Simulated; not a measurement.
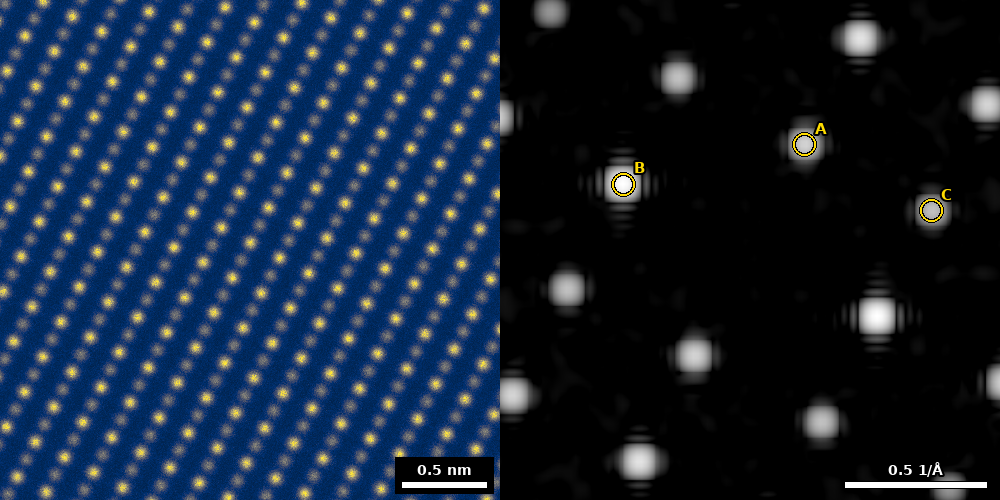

Z-contrast image of Ni (P6/mmm, No. 191) along [210]. Simulation: incoherent imaging, intensity Z^1.7 per atom, probe width 0.58 Å, thin sample. The probe carries 25 % of its weight in a tail 2.5 times as wide. Shot noise was added. Structure: a calculation's starting geometry; the starting structure was generated, so it need not be a known form of this composition.

The right panel is the modulus of the image's Fourier transform on a logarithmic scale.

a = 3.939 Å, b = 3.939 Å, c = 2.367 Å, α = 90.00°, β = 90.00°, γ = 120.00°

Index the marked spots and give their plane spacings (the zone axis points at the viewer; indices equivalent by symmetry, or all signs reversed, are as good).

Answer. A: (0 0 -1), d = 2.37 Å; B: (-1 2 0), d = 1.97 Å; C: (1 -2 -1), d = 1.51 Å. A and B enclose 90°, and every spot obeys the zone law hu + kv + lw = 0 for [210].

The calculation behind this (3 atoms in its input) took 31 s (wall time) on one thread of Intel Xeon Platinum 8259CL (Skylake/Cascade Lake). The host was shared, so the time is rough. The program was a development build.
